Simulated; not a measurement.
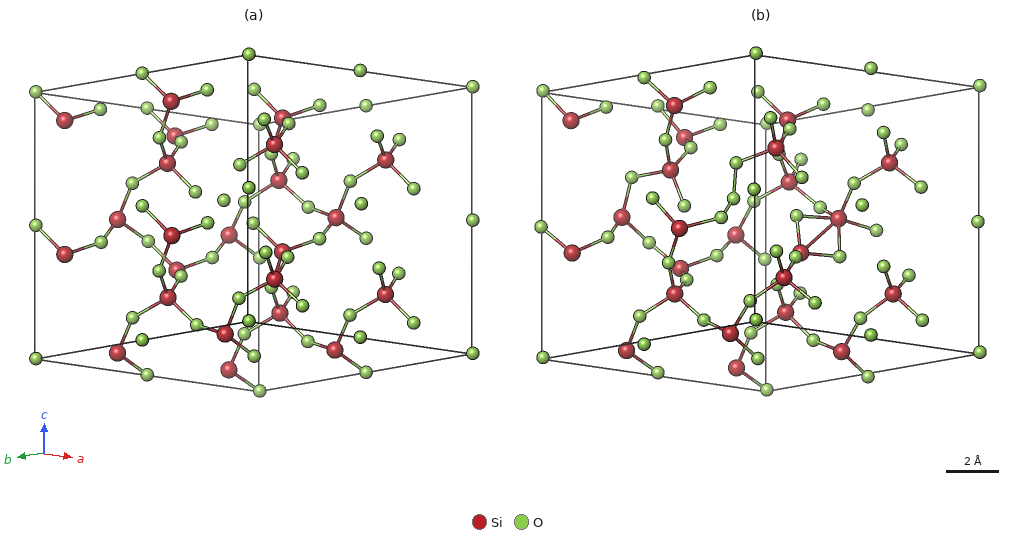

The structure of a defect cell of composition Si23O49 (cell charge −2) before (left) and after (right) a relaxation, at one scale.

A ball-and-stick model of the cell of the calculation (origin shifted), seen from a free direction.

Method: DFT, PBEsol, PAW, plane waves. Set-up: plane-wave cutoff 420 eV; k-point mesh 1 × 1 × 1; mesh shifted by (0.25, 0.25, 0.25); no spin polarisation; atoms relaxed in a fixed cell; force threshold 0.03 eV/Å; at most 80 steps.

What changed between the two?

The energy falls by 7.953 eV per cell of the calculation in 30 geometry steps. Largest force component: 5.8 eV/Å at the start, 0.013 eV/Å at the end. The atom that moves furthest is an O atom (1.54 Å along [3 −1 1]). By element the largest moves are O 1.54 Å, Si 0.45 Å. The lattice vectors keep their values. Among the contacts that change: O–Si 3.595 → 1.847 Å, O–O 1.628 → 3.047 Å, O–O 1.663 → 2.652 Å, Si–Si 3.078 → 2.501 Å. New near contacts form, among them: O–Si (3.60 → 1.85 Å). Among the angles between lasting bonds that change: Si–O–Si 141.9° → 95.1°, Si–O–Si 142.9° → 115.4°, O–Si–O 111.7° → 88.9°. The run took 32 s on 1 × NVIDIA GB300 Max-Q with 8 threads of Arm Neoverse-V2, peak memory 1.9 GiB.

Limits of the set-up: the cell is charged, on a uniform background, and energies carry no finite-size correction.
